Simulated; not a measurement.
# Calculations on HCl

## 1. Relaxation

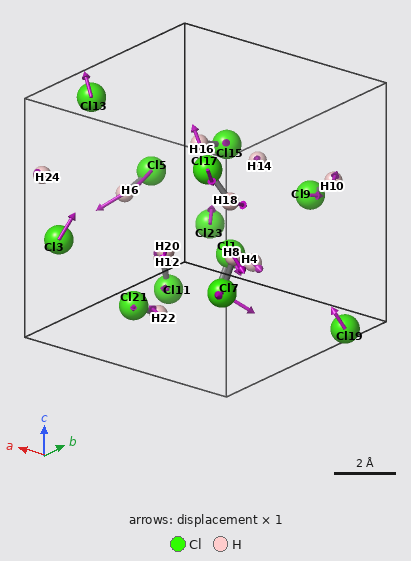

A relaxation of an amorphous cell of composition HCl. The starting structure is drawn; purple arrows show the displacements, at their true length.

Style: ball-and-stick. Shown: the cell of the calculation, from a free direction.

The cell holds 12 HCl. The run prepares the start of a later molecular dynamics calculation, from a guessed geometry.

Computed with DFT PBE-D3(BJ), scalar-relativistic, plane waves, PAW. (plane-wave cutoff 420 eV; k-point mesh 1 × 1 × 1; occupations fermi dirac; smearing width 0.05 eV; no spin polarisation; atoms relaxed in a fixed cell; force threshold 0.3 eV/Å; at most 15 steps)

Q: Describe the change and its energy.

A: The atom that moves furthest is an H atom (1.45 Å along [−2 1 −1]). By element the largest moves are H 1.45 Å, Cl 1.39 Å. The cell stays as it was. Near-neighbour distances that change, for instance: Cl–H 1.280 → 1.327 Å, Cl–H 1.280 → 1.303 Å. After 13 accepted moves (14 points after the start) the energy has fallen by 102 meV per atom. The largest force component goes from 0.9 to 0.03 eV/Å. 1 step only repeated the SCF at the same geometry. The forces were under the threshold at step 9 (counted from 0), but the run went on from there.

Limits of the set-up: the periodic images lie only 8.5 Å apart, so the values are limited by the cell's size.

## 2. Dynamics

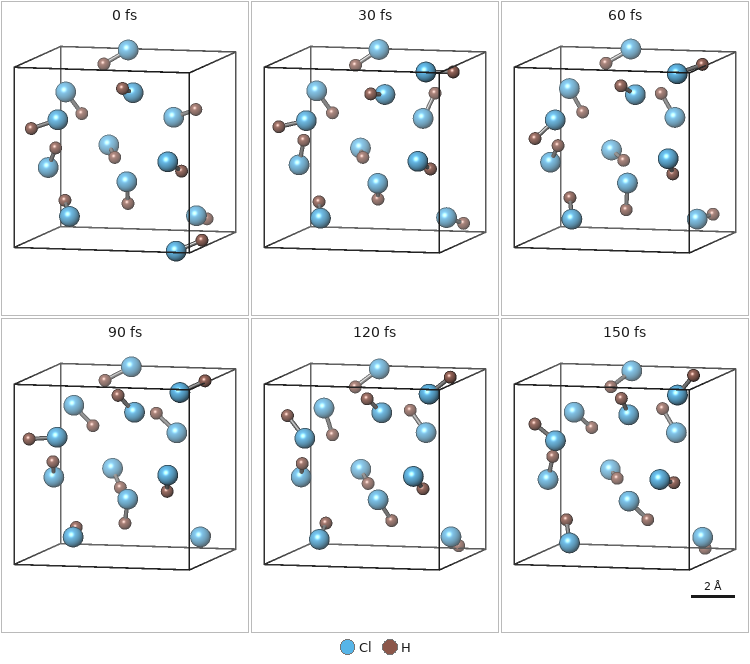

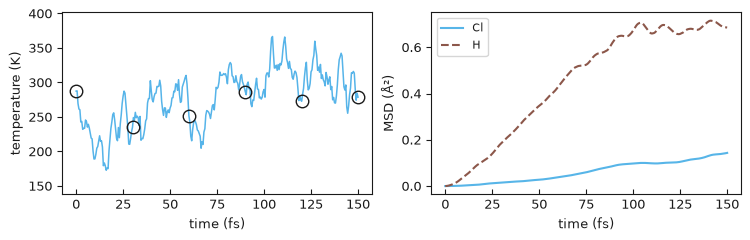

A Born-Oppenheimer molecular dynamics run of a periodic cell with 12 HCl at 1.187 g/cm³, 150 fs long. Frames and the history of the run. Style: ball-and-stick. Shown: the simulation cell, slightly off an axis. Atoms that leave the cell re-enter on the other side.

Computed with DFT PBE-D3(BJ), scalar-relativistic, plane waves, PAW. Settings: plane-wave cutoff 420 eV; k-point mesh 1 × 1 × 1; Fermi-Dirac smearing 0.05 eV; Langevin thermostat (NVT); set temperature 300 K; time step 0.5 fs; friction 0.02 per fs.

Describe the run.

Answer. The mean temperature in the second half is 306 K (standard deviation 22 K). The potential energy in the second half lies on average 29.0 meV per atom above the first frame. In the second half of the run the atoms are, in the root-mean-square, this far from where they began (common drift taken out): H 0.81 Å, Cl 0.32 Å. The heavy atoms stay within a fraction of a molecule's size of their starting places, while the hydrogen atoms travel further, as molecules turn; so short a run doesn't tell a liquid from a solid.

Limits of the set-up: the periodic images lie only 8.5 Å apart, so the values are limited by the cell's size.

The run took 5.7 min on 1 thread of AMD EPYC 9R45 96-Core Processor (Zen 5) (shared host), peak memory 0.54 GiB.

## 3. Dynamics

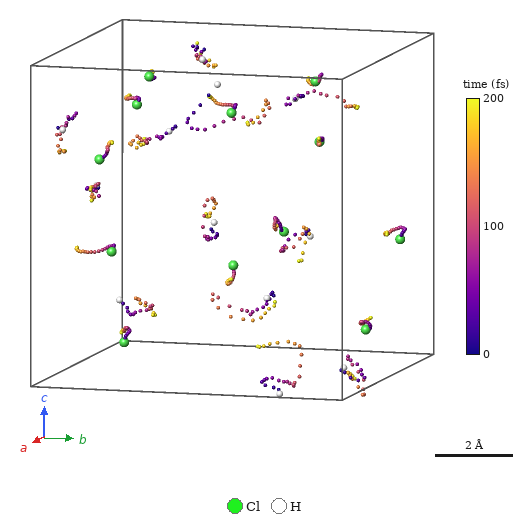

Molecular dynamics of a periodic cell with 12 HCl at 1.187 g/cm³, 200 fs long. It starts from the last geometry of an earlier run, with fresh velocities. Dots mark each atom's position at evenly spaced times, coloured by time; spheres stand at the starting positions. Seen slightly off an axis in the simulation cell.

Theory: DFT PBE-D3(BJ), scalar-relativistic, plane waves, PAW. Run with plane-wave cutoff 420 eV; k-point mesh 1 × 1 × 1; Fermi-Dirac smearing 0.05 eV; Langevin thermostat (NVT); set temperature 300 K; time step 0.5 fs; friction 0.02 per fs.

Q: Describe the motion.

A: In the second half of the run the atoms are, in the root-mean-square, this far from where they began (common drift taken out): H 1.07 Å, Cl 0.46 Å. The heavy atoms stay within a fraction of a molecule's size of their starting places, while the hydrogen atoms travel further, as molecules turn; so short a run doesn't tell a liquid from a solid. The mean temperature in the second half is 333 K (standard deviation 62 K). The potential energy in the second half lies on average 1.5 meV per atom above the first frame.

Limits of the set-up: the periodic images lie only 8.5 Å apart, so the values are limited by the cell's size.
